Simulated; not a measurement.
Run report: KEuS2, geometry relaxation (part 1 of 3)

The run: geometry relaxation of KEuS2 (4 atoms in the cell). Method and program: DFT PBE+U, scalar-relativistic, plane waves, PAW, Ueff = 6 eV on Eu f, spin-polarised.

It belongs to a series of runs on one base structure; here: volume 27.773 Å³/atom. Figures and captions count atoms from 1; the log counts them from 0 in places.

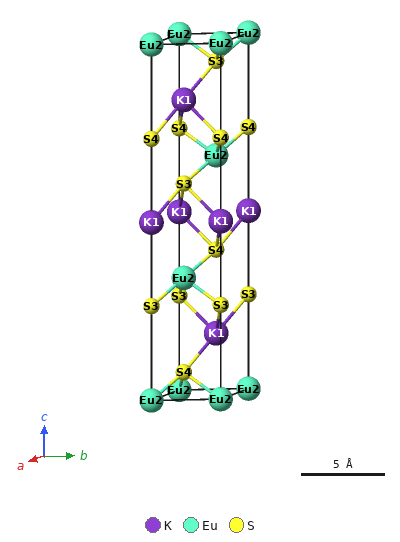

Fig. 1: The structure as given in the input (ball-and-stick view of the cell 3 times as large as that of the calculation, set on its symmetry axes, seen slightly off an axis; atoms are numbered from 1 in the order of the input). An atom can appear more than once, as a periodic image. Near neighbours in the periodic cell (some may lie outside the picture): K has 6 S at 3.24 Å; Eu has 6 S at 2.85 Å; S has 3 Eu at 2.85 Å and 3 K at 3.24 Å.

## Input file
```yaml
crystal:
  lattice:
    - [2.1020944657, 1.2136448057, 7.2574944469]
    - [-2.1020944657, 1.2136448057, 7.2574944469]
    - [0.0, -2.4272896113, 7.2574944469]
  atoms:
    - { symbol: K, position: [0.5, 0.5, 0.5] }
    - { symbol: Eu, position: [0.0, 0.0, 0.0], spin: 6.84 }
    - { symbol: S, position: [0.265035381, 0.265035381, 0.265035381] }
    - { symbol: S, position: [0.734964619, 0.734964619, 0.734964619] }
basis:
  ecutwfc: 420
  ecutrho_ratio: 4
kpoints:
  mp_grid: { grid: [6, 6, 6] }
hamiltonian:
  xc: pbe
  hubbard:
    sites:
      - { species: Eu, l: f, u_eff: 6.0, starting_ns: start.occupation_matrices }
    ns_hold: { iters: 6 }
scf:
  occupations: { method: gaussian, width: 0.05 }
  lower_state_search: "off"
output:
  forces: true
  stress: true
  eigenvalues: true
  populations: true
magnetization:
  spin_polarized: true
relax:
  f_tol: 0.01
  max_steps: 40
  cell: { stress_tol: 0.1, fix: [volume] }
```

Hardware: 2 threads of Intel Xeon (Granite Rapids), 32 GiB of memory available, shared host.

Launched with:
```bash
dft run input.yaml --threads 2 --pin off --max-ram 2662MiB --backend cpu --events-out ev --progress --plain --runs-dir out
```

## The program's output
```
basis.fft_grid_basis auto: the FFT boxes are laid along the combinations [[1, 0, -1], [0, 1, -1], [0, 0, 1]] of the cell's own vectors, 4.204, 4.204 and 7.653 Å long. The dense box has 30×30×54 points. Along the cell's own vectors, as sized, it would have 54×54×54, 3.24 times as many. Of the 12 symmetry operations that the crystal satisfies within crystal.symmetry.tolerance (time reversal apart; of a slab, those that keep its plane) the dense box along the cell's own vectors carries 12, and the one as laid loses 8 of those. basis.fft_grid_basis: typed keeps the cell's own vectors: state it where this run's energies or levels are differenced outside the engine with another run's, or held beside a run that keeps those vectors.
K: projections on atomic orbitals take those of the free atom [Ne] 3s2 3p6 4s1, of charge +0.00 (hamiltonian.pseudopotentials.projection_atoms); the dataset's partial waves leave at most 2.3e-7 of an orbital's norm unspanned inside its sphere
Eu: projections on atomic orbitals take those of the free atom [Kr 4d10] 4f7 5s2 5p6 5d0 6s2, of charge +0.00 (hamiltonian.pseudopotentials.projection_atoms); the dataset's partial waves leave at most 1.0e-3 of an orbital's norm unspanned inside its sphere
S: projections on atomic orbitals take those of the free atom [Ne] 3s2 3p4, of charge +0.00 (hamiltonian.pseudopotentials.projection_atoms); the dataset's partial waves leave at most 1.6e-7 of an orbital's norm unspanned inside its sphere
hamiltonian.hubbard.sites[].starting_ns: atoms 1 take their starting occupation matrices from start.occupation_matrices, whose run converged (SHA-256 )
Engine: dft, x86_64-unknown-linux-gnu
Pseudopotentials: kind: paw
Pseudopotential: K, paw, valence charge 9, recommended cutoff 420 eV (normal), K.paw
Pseudopotential: Eu, paw, valence charge 17, recommended cutoff 420 eV (normal), Eu.paw
Pseudopotential: S, paw, valence charge 6, recommended cutoff 420 eV (normal), S.paw
Functional definition: PBE
  parameter kappa = 0.804
  parameter beta = 0.06672455060314922
  exchange = pbe_x(kappa = kappa, mu = beta*pi^2/3)
  correlation = pbe_c(beta = beta)
Crystal: 4 atoms, lattice volume = 111.092 Å³
Basis set: ecut = 420 eV, 2137 PW (Γ), FFT grids on a1−a3, a2−a3, a3, exchange–correlation on 60×60×108 points (8 copies of the dense FFT grid, shifted against one another)
Bands: 27, of which v1, the nominal top of the filled ones, is band 19 counted from 1 (18 counted from 0)
Symmetry: 12 space group operations
Space group: R-3m (ITA 166), of the structure as read, at distance tolerance 4.8e-5 Å
Magnetic group: BNS 166.97 (UNI 1327), of the structure as read, at distance tolerance 4.8e-5 Å
k-points: 32 of 216
Non-local potential: K, projectors of the file, l = 0: 3, l = 1: 2, l = 2: 2
Non-local potential: Eu, projectors of the file, l = 0: 3, l = 1: 2, l = 2: 2, l = 3: 3
Non-local potential: S, projectors of the file, l = 0: 2, l = 1: 2, l = 2: 2
PAW form: soft (Blöchl's): semilocal exchange-correlation on the pseudo side does not see the compensation charge
PAW one-centre angular grid: K, 110 points (default); XC on 64 Gauss nodes
PAW one-centre angular grid: Eu, 590 points (default); XC on 64 Gauss nodes
PAW one-centre angular grid: S, 110 points (default); XC on 64 Gauss nodes
Initial density: superposition of atomic densities (chi_scale 0.1, normalization cell, long waves kept (reshape's long-wave potential 0.17 eV rms))
Starting moments: Σ|m| = 6.84 μB on 1 of 4 sites
Initial wavefunctions: pseudopotential atomic-orbital guess
Functional: x = pbe(κ = 0.804, μ = 0.2195149727645171), c = pbe(β = 0.06672455060314922)
SCF iter   1: F=—  HF=-12112.400964 eV  |F-HF|=—  |Δ(HF+E_count)|=         —  Δρ=1.49e-1 (↑1.22e-1 ↓1.49e-1)  dr2=5.09e0  dr2_m=1.83e1  M=6.000 μB ∫|m|=6.441 μB  β_m=1.00  ethr=3.10e-3  ⟨swp⟩=8.3  Hψ=9230  notcnv=0
preconditioner: auto → Resta (q_TF=auto, 2.282 Å⁻¹)  ε∞=3.4  [insulator: Δε(μ)=1.553 eV  Ē_g=13.140 eV  σ=0.050 eV  W_gap=1.00  n_scr=28 (ndim 8)  ℏωp=20.5 eV  f_vac=0.000  D(μ)=0.00/eV (n_scr^D=0)  ε∞_Penn≈3.4]
spin=Collinear: Resta preconditioning applied to the charge; magnetization (m = ρ↑ − ρ↓) channel mixes plain (no charge-response kernel on spin).
SCF iter   2: F=—  HF=-12106.786366 eV  |F-HF|=—  |Δ(HF+E_count)|=    5.61e0  Δρ=4.27e-2 (↑4.27e-2 ↓2.46e-2)  dr2=1.05e0  dr2_m=1.04e0  M=6.073 μB ∫|m|=7.018 μB  β_m=1.00  ethr=3.10e-3  ⟨swp⟩=3.5  Hψ=4958  notcnv=0  defer=86
preconditioner: auto → Kerker (q_TF=auto, 2.282 Å⁻¹)  [metal: Δε(μ)=0.010 eV  Ē_g=12.572 eV  σ=0.050 eV  W_gap=0.11  n_scr=28 (ndim 8)  ℏωp=20.5 eV  f_vac=0.000  D(μ)=4.77/eV (n_scr^D=36)]
spin=Collinear: Kerker preconditioning applied to the charge; magnetization (m = ρ↑ − ρ↓) channel mixes plain (no charge-response kernel on spin).
SCF iter   3: F=—  HF=-12108.593231 eV  |F-HF|=—  |Δ(HF+E_count)|=    1.81e0  Δρ=2.25e-2 (↑2.25e-2 ↓7.44e-3)  dr2=1.34e0  dr2_m=1.21e-1  M=6.000 μB ∫|m|=6.462 μB  β_m=0.30  ethr=2.75e-3  ⟨swp⟩=3.8  Hψ=4185  notcnv=0  defer=64
SCF iter   4: F=—  HF=-12111.337183 eV  |F-HF|=—  |Δ(HF+E_count)|=    2.74e0  Δρ=4.05e-2 (↑4.05e-2 ↓6.66e-3)  dr2=2.77e0  dr2_m=3.30e-1  M=6.118 μB ∫|m|=7.426 μB  β_m=1.00  ethr=2.75e-3  ⟨swp⟩=4.6  Hψ=4909  notcnv=0  defer=63
SCF iter   5: F=—  HF=-12113.000625 eV  |F-HF|=—  |Δ(HF+E_count)|=    1.66e0  Δρ=3.54e-2 (↑3.54e-2 ↓4.51e-3)  dr2=1.31e0  dr2_m=3.77e-1  M=6.000 μB ∫|m|=6.382 μB  β_m=0.30  ethr=2.75e-3  ⟨swp⟩=5.1  Hψ=5595  notcnv=0  defer=121
SCF iter   6: F=—  HF=-12113.357633 eV  |F-HF|=—  |Δ(HF+E_count)|=   3.57e-1  Δρ=2.15e-2 (↑2.15e-2 ↓2.49e-3)  dr2=6.27e-1  dr2_m=1.19e-1  M=6.000 μB ∫|m|=6.454 μB  β_m=0.30  ethr=2.75e-3  ⟨swp⟩=4.2  Hψ=3790  notcnv=0  defer=106
SCF iter   7: F=—  HF=-12113.599886 eV  |F-HF|=—  |Δ(HF+E_count)|=   2.42e-1  Δρ=3.74e-3 (↑3.74e-3 ↓2.13e-3)  dr2=1.19e-2  dr2_m=6.59e-3  M=6.000 μB ∫|m|=6.793 μB  β_m=1.00  ethr=1.65e-3  ⟨swp⟩=4.6  Hψ=3936  notcnv=0  defer=91
Mixer restart at iter 7: flushing history
SCF iter   8: F=—  HF=-12113.737643 eV  |F-HF|=—  |Δ(HF+E_count)|=         —  Δρ=8.16e-4 (↑6.91e-4 ↓8.16e-4)  dr2=1.04e-3  dr2_m=2.88e-4  M=6.000 μB ∫|m|=6.756 μB  β_m=0.30  ethr=3.12e-5  ⟨swp⟩=4.6  Hψ=4462  notcnv=0  defer=73
SCF iter   9: F=—  HF=-12113.814097 eV  |F-HF|=—  |Δ(HF+E_count)|=   7.65e-2  Δρ=8.17e-4 (↑8.17e-4 ↓8.08e-4)  dr2=6.49e-4  dr2_m=5.27e-4  M=6.000 μB ∫|m|=6.751 μB  β_m=0.30  ethr=2.73e-6  ⟨swp⟩=3.5  Hψ=3774  notcnv=0  defer=69
Mixer restart at iter 9: flushing history
spin-set hold released at iteration 9 (site moments contracting): the magnetisation degrees of freedom join the quasi-Newton model from the next iteration; the mixer history was flushed
SCF iter  10: F=—  HF=-12113.851191 eV  |F-HF|=—  |Δ(HF+E_count)|=   3.71e-2  Δρ=7.60e-4 (↑5.20e-4 ↓7.60e-4)  dr2=6.36e-4  dr2_m=3.14e-4  M=6.000 μB ∫|m|=6.757 μB  β_m=0.65  ethr=1.71e-6  ⟨swp⟩=2.7  Hψ=3169  notcnv=0  defer=68
SCF iter  11: F=—  HF=-12113.889516 eV  |F-HF|=—  |Δ(HF+E_count)|=   3.83e-2  Δρ=1.40e-3 (↑1.40e-3 ↓2.33e-4)  dr2=1.48e-3  dr2_m=6.51e-4  M=6.000 μB ∫|m|=6.749 μB  β_m=0.51  ethr=1.67e-6  ⟨swp⟩=4.8  Hψ=4467  notcnv=0  defer=85
SCF iter  12: F=—  HF=-12113.889277 eV  |F-HF|=—  |Δ(HF+E_count)|=   2.39e-4  Δρ=9.64e-4 (↑9.64e-4 ↓2.45e-4)  dr2=2.17e-3  dr2_m=1.62e-4  M=6.000 μB ∫|m|=6.783 μB  β_m=0.47  ethr=1.67e-6  ⟨swp⟩=2.8  Hψ=3460  notcnv=0  defer=77
SCF iter  13: F=—  HF=-12113.889447 eV  |F-HF|=—  |Δ(HF+E_count)|=   1.70e-4  Δρ=1.28e-3 (↑1.28e-3 ↓1.52e-4)  dr2=2.98e-3  dr2_m=3.44e-4  M=6.000 μB ∫|m|=6.792 μB  β_m=0.49  ethr=1.67e-6  ⟨swp⟩=1.2  Hψ=1723  notcnv=0  defer=77
SCF iter  14: F=—  HF=-12113.889403 eV  |F-HF|=—  |Δ(HF+E_count)|=   4.36e-5  Δρ=6.27e-4 (↑6.27e-4 ↓5.57e-5)  dr2=7.03e-4  dr2_m=1.01e-4  M=6.000 μB ∫|m|=6.792 μB  β_m=0.49  ethr=1.67e-6  ⟨swp⟩=3.2  Hψ=3434  notcnv=0  defer=81
SCF iter  15: F=—  HF=-12113.889352 eV  |F-HF|=—  |Δ(HF+E_count)|=   5.15e-5  Δρ=4.16e-5 (↑4.16e-5 ↓4.01e-5)  dr2=2.94e-5  dr2_m=2.15e-7  M=6.000 μB ∫|m|=6.786 μB  β_m=0.74  ethr=1.67e-6  ⟨swp⟩=2.7  Hψ=3006  notcnv=0  defer=80
SCF iter  16: F=—  HF=-12113.889358 eV  |F-HF|=—  |Δ(HF+E_count)|=   6.31e-6  Δρ=2.16e-4 (↑2.16e-4 ↓1.87e-5)  dr2=5.46e-5  dr2_m=1.18e-5  M=6.000 μB ∫|m|=6.782 μB  β_m=0.74  ethr=7.73e-8  ⟨swp⟩=1.8  Hψ=2085  notcnv=0  defer=73
SCF iter  17: F=—  HF=-12113.889358 eV  |F-HF|=—  |Δ(HF+E_count)|=   1.03e-7  Δρ=1.05e-5 (↑1.03e-5 ↓1.05e-5)  dr2=1.75e-6  dr2_m=1.67e-8  M=6.000 μB ∫|m|=6.781 μB  β_m=0.87  ethr=7.73e-8  ⟨swp⟩=2.3  Hψ=3097  notcnv=0  defer=75
SCF iter  18: F=—  HF=-12113.889358 eV  |F-HF|=—  |Δ(HF+E_count)|=   4.71e-7  Δρ=1.99e-5 (↑1.99e-5 ↓4.77e-6)  dr2=7.99e-7  dr2_m=8.95e-8  M=6.000 μB ∫|m|=6.782 μB  β_m=0.94  ethr=4.62e-9  ⟨swp⟩=2.1  Hψ=2103  notcnv=0  defer=73
iter 19 did not close the SCF: its close was put off until two iterations running show no level that it waits for move by more than its bar (scf_convergence_deferred on its scf_iter line)
SCF iter  19: F=-12113.889358 eV  HF=-12113.889358 eV  |F-HF|=2.55e-8  |Δ(HF+E_count)|=   1.24e-7  Δρ=6.44e-6 (↑6.44e-6 ↓1.25e-6)  dr2=6.50e-8  dr2_m=9.74e-9  M=6.000 μB ∫|m|=6.781 μB  β_m=0.97  ethr=2.63e-10  ⟨swp⟩=10.2  Hψ=10946  notcnv=0
iter 20 did not close the SCF: its close was put off until two iterations running show no level that it waits for move by more than its bar (scf_convergence_deferred on its scf_iter line)
SCF iter  20: F=-12113.889358 eV  HF=-12113.889358 eV  |F-HF|=3.75e-8  |Δ(HF+E_count)|=   1.86e-8  Δρ=6.34e-6 (↑6.34e-6 ↓4.94e-7)  dr2=4.81e-8  dr2_m=1.02e-8  M=6.000 μB ∫|m|=6.782 μB  β_m=0.98  ethr=1.71e-10  ⟨swp⟩=3.3  Hψ=6451  notcnv=0
SCF iter  21: F=-12113.889358 eV  HF=-12113.889358 eV  |F-HF|=8.59e-9  |Δ(HF+E_count)|=   1.81e-9  Δρ=3.14e-6 (↑3.14e-6 ↓3.13e-7)  dr2=1.41e-8  dr2_m=2.35e-9  M=6.000 μB ∫|m|=6.782 μB  ethr=1.27e-10  ⟨swp⟩=3.1  Hψ=5700  notcnv=0
SCF 1 converged in 21 iterations: F = -12113.889358 eV  dr2 = 1.41e-8
  greatest PAW one-centre occupation: 0.999 electrons in one spin orbital (limit 2), on the Eu atom at site 1 (counted from 0), in its partial waves of l = 0
relax step   1: F+E_penalty+E_count = -12113.88935848 eV  Δ(F+E_penalty+E_count) = +0.000e0 eV  max|allowed force component| = 1.004e-1 eV/Å  Δτ_max = 0.0000 Å  P = -0.137 GPa  Ω = 111.092 Å³  fix = [volume]  reactions: volume -0.137 GPa  (21 SCF iters, dr2 threshold 1.00e-7 eV, accepted)
Basis set: ecut = 420 eV, 2149 PW (Γ), FFT grids on a1−a3, a2−a3, a3, exchange–correlation on 60×60×108 points (8 copies of the dense FFT grid, shifted against one another)
Initial density: handed on by an earlier stage of this run
Starting moments: Σ|m| = 6.84 μB on 1 of 4 sites; this step starts from the density that it was given
Initial wavefunctions: those handed on with the density
iter 1 solved again at ethr=9.04e-6 eV; its pass at ethr=3.10e-3 eV (dr2=3.43e-3 eV) is discarded
SCF iter   1: F=—  HF=-12113.890491 eV  |F-HF|=—  |Δ(HF+E_count)|=         —  Δρ=6.53e-4 (↑6.53e-4 ↓4.02e-4)  dr2=3.54e-3  dr2_m=1.17e-4  M=6.000 μB ∫|m|=6.790 μB  β_m=0.30  ethr=9.04e-6  ⟨swp⟩=2.6  Hψ=10107  notcnv=0
preconditioner: auto → Kerker (q_TF=auto, 2.282 Å⁻¹)  [metal: Δε(μ)=0.020 eV  Ē_g=13.036 eV  σ=0.050 eV  W_gap=0.22  n_scr=28 (ndim 8)  ℏωp=20.5 eV  f_vac=0.053  D(μ)=1.87/eV (n_scr^D=4)]
spin=Collinear: Kerker preconditioning applied to the charge; magnetization (m = ρ↑ − ρ↓) channel mixes plain (no charge-response kernel on spin).
SCF iter   2: F=—  HF=-12113.890402 eV  |F-HF|=—  |Δ(HF+E_count)|=   8.85e-5  Δρ=1.07e-3 (↑1.07e-3 ↓3.13e-4)  dr2=1.80e-3  dr2_m=3.27e-4  M=6.000 μB ∫|m|=6.765 μB  β_m=0.18  ethr=9.04e-6  ⟨swp⟩=1.7  Hψ=1970  notcnv=0
SCF iter   3: F=—  HF=-12113.890312 eV  |F-HF|=—  |Δ(HF+E_count)|=   8.98e-5  Δρ=3.55e-4 (↑3.55e-4 ↓2.93e-4)  dr2=1.51e-3  dr2_m=4.32e-5  M=6.000 μB ∫|m|=6.778 μB  β_m=0.16  ethr=4.73e-6  ⟨swp⟩=1.6  Hψ=1835  notcnv=0
SCF iter   4: F=—  HF=-12113.890177 eV  |F-HF|=—  |Δ(HF+E_count)|=   1.35e-4  Δρ=3.91e-4 (↑3.91e-4 ↓1.79e-4)  dr2=6.99e-4  dr2_m=4.26e-5  M=6.000 μB ∫|m|=6.772 μB  β_m=0.29  ethr=3.97e-6  ⟨swp⟩=1.1  Hψ=1736  notcnv=0
SCF iter   5: F=—  HF=-12113.890021 eV  |F-HF|=—  |Δ(HF+E_count)|=   1.56e-4  Δρ=2.41e-4 (↑2.41e-4 ↓6.52e-5)  dr2=2.35e-4  dr2_m=1.50e-5  M=6.000 μB ∫|m|=6.776 μB  β_m=0.42  ethr=1.84e-6  ⟨swp⟩=2.4  Hψ=2713  notcnv=0
SCF iter   6: F=—  HF=-12113.889985 eV  |F-HF|=—  |Δ(HF+E_count)|=   3.58e-5  Δρ=1.87e-4 (↑1.87e-4 ↓4.75e-5)  dr2=5.82e-5  dr2_m=9.23e-6  M=6.000 μB ∫|m|=6.774 μB  β_m=0.58  ethr=6.19e-7  ⟨swp⟩=2.0  Hψ=1899  notcnv=0
SCF iter   7: F=—  HF=-12113.889984 eV  |F-HF|=—  |Δ(HF+E_count)|=   3.41e-7  Δρ=6.11e-5 (↑6.11e-5 ↓2.03e-5)  dr2=6.78e-6  dr2_m=9.16e-7  M=6.000 μB ∫|m|=6.770 μB  β_m=0.58  ethr=1.53e-7  ⟨swp⟩=2.1  Hψ=2240  notcnv=0
Mixer restart at iter 7: flushing history
SCF iter   8: F=—  HF=-12113.890000 eV  |F-HF|=—  |Δ(HF+E_count)|=         —  Δρ=2.45e-4 (↑2.45e-4 ↓1.77e-5)  dr2=7.62e-5  dr2_m=1.55e-5  M=6.000 μB ∫|m|=6.767 μB  β_m=0.58  ethr=1.78e-8  ⟨swp⟩=1.1  Hψ=1734  notcnv=0
SCF iter   9: F=—  HF=-12113.890038 eV  |F-HF|=—  |Δ(HF+E_count)|=   3.81e-5  Δρ=6.25e-5 (↑6.25e-5 ↓2.23e-5)  dr2=8.96e-6  dr2_m=9.96e-7  M=6.000 μB ∫|m|=6.766 μB  β_m=0.68  ethr=1.78e-8  ⟨swp⟩=2.5  Hψ=3413  notcnv=0
SCF iter  10: F=—  HF=-12113.890095 eV  |F-HF|=—  |Δ(HF+E_count)|=   5.63e-5  Δρ=6.67e-4 (↑6.67e-4 ↓1.35e-5)  dr2=5.95e-4  dr2_m=1.12e-4  M=6.000 μB ∫|m|=6.754 μB  β_m=0.79  ethr=1.78e-8  ⟨swp⟩=2.0  Hψ=2857  notcnv=0  recentre
SCF iter  11: F=—  HF=-12113.890099 eV  |F-HF|=—  |Δ(HF+E_count)|=   4.52e-6  Δρ=7.60e-4 (↑7.60e-4 ↓1.15e-5)  dr2=7.59e-4  dr2_m=1.46e-4  M=6.000 μB ∫|m|=6.753 μB  β_m=0.19  ethr=1.78e-8  ⟨swp⟩=2.0  Hψ=2898  notcnv=0
SCF iter  12: F=—  HF=-12113.890047 eV  |F-HF|=—  |Δ(HF+E_count)|=   5.24e-5  Δρ=2.09e-5 (↑2.09e-5 ↓1.70e-5)  dr2=2.30e-6  dr2_m=6.97e-8  M=6.000 μB ∫|m|=6.765 μB  β_m=0.34  ethr=1.78e-8  ⟨swp⟩=2.5  Hψ=3012  notcnv=0
SCF iter  13: F=—  HF=-12113.890067 eV  |F-HF|=—  |Δ(HF+E_count)|=   1.99e-5  Δρ=1.62e-5 (↑1.62e-5 ↓1.37e-5)  dr2=1.76e-6  dr2_m=4.01e-8  M=6.000 μB ∫|m|=6.761 μB  β_m=0.95  ethr=6.06e-9  ⟨swp⟩=3.1  Hψ=3230  notcnv=0
SCF iter  14: F=—  HF=-12113.890081 eV  |F-HF|=—  |Δ(HF+E_count)|=   1.41e-5  Δρ=1.71e-5 (↑1.71e-5 ↓2.53e-6)  dr2=6.52e-7  dr2_m=7.56e-8  M=6.000 μB ∫|m|=6.756 μB  β_m=0.97  ethr=4.64e-9  ⟨swp⟩=3.5  Hψ=3978  notcnv=0
iter 15 did not close the SCF: its close was put off until two iterations running show no level that it waits for move by more than its bar (scf_convergence_deferred on its scf_iter line)
SCF iter  15: F=-12113.890081 eV  HF=-12113.890081 eV  |F-HF|=6.14e-9  |Δ(HF+E_count)|=   5.43e-8  Δρ=3.90e-6 (↑3.90e-6 ↓1.36e-6)  dr2=2.74e-8  dr2_m=4.64e-9  M=6.000 μB ∫|m|=6.756 μB  β_m=0.99  ethr=1.05e-9  ⟨swp⟩=6.8  Hψ=7617  notcnv=0
SCF iter  16: F=-12113.890081 eV  HF=-12113.890081 eV  |F-HF|=1.17e-7  |Δ(HF+E_count)|=   9.31e-8  Δρ=1.13e-5 (↑1.13e-5 ↓5.80e-7)  dr2=1.73e-7  dr2_m=3.16e-8  M=6.000 μB ∫|m|=6.756 μB  ethr=7.22e-11  ⟨swp⟩=2.7  Hψ=6105  notcnv=0
SCF 2 converged in 16 iterations: F = -12113.890081 eV  dr2 = 1.73e-7
relax step   2: F+E_penalty+E_count = -12113.89008085 eV  Δ(F+E_penalty+E_count) = -7.224e-4 eV  max|allowed force component| = 6.894e-2 eV/Å  Δτ_max = 0.0267 Å  P = +0.122 GPa  Ω = 111.092 Å³  energy of the carried Pulay correction = -5.225e-18 eV  fix = [volume]  reactions: volume +0.122 GPa  (16 SCF iters, dr2 threshold 4.00e-7 eV, accepted)
Basis set: ecut = 420 eV, 2125 PW (Γ), FFT grids on a1−a3, a2−a3, a3, exchange–correlation on 60×60×108 points (8 copies of the dense FFT grid, shifted against one another)
iter 1 solved again at ethr=1.95e-6 eV; its pass at ethr=3.10e-3 eV (dr2=7.42e-4 eV) is discarded
```

The PBE+U fixed-volume relaxation behind this (4 atoms in its input) needed 26 s of wall time on 2 threads of Intel Xeon 6975P-C (Granite Rapids). The machine was shared with other jobs. The program was a development build.
